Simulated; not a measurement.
System: wurtzite CdTe, space group P6_3mc (No. 186), 4 atoms in the cell, relaxed with r2SCAN; a = 4.634 Å, c = 7.596 Å (hexagonal axes). Run without spin-orbit coupling: PBE, built-in PAW set, 6×6×4 k mesh, 420 eV cutoff, Fermi-Dirac smearing of 0.02 eV. Run with it: PBE, built-in PAW set, 6×6×4 k mesh, 420 eV cutoff, Fermi-Dirac smearing of 0.02 eV. Neither carries moments.

Without spin-orbit coupling the direct gap is 0.70 eV at Γ.

Question: What does spin-orbit coupling change near the gap?

Answer: Without it a twofold level lies 0.066 eV above a single one. The coupling mixes them into three pairs, the lower two 0.044 and 0.770 eV under the top one. The vertical gap goes from 0.70 to 0.43 eV at Γ. The smallest gap over all k points computed narrows from 0.70 eV (valence top at Γ, conduction bottom at Γ) to 0.43 eV.

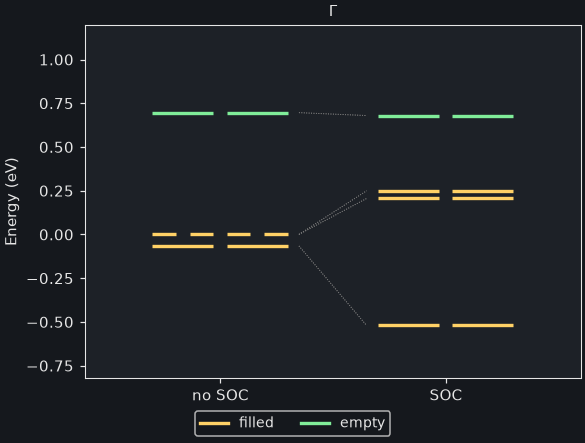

Levels at Γ, each bar one state with spin counted. Zero is the valence top without spin-orbit coupling, and the two sets are aligned on the mean of the six top valence states at Γ.

LDA, GGA and most meta-GGA functionals understate gaps. The usual form of CdTe is zincblende.

Run times: of two timed runs behind this (inputs of 4 atoms), the shorter took 4.3 s of wall time and the longer 48 s, on 2 to 4 threads of Arm Neoverse V2 (where recorded). For example: PBE single point, 4.3 s on 4 threads. Some hosts were shared, so the times are rough. The program was a development build.
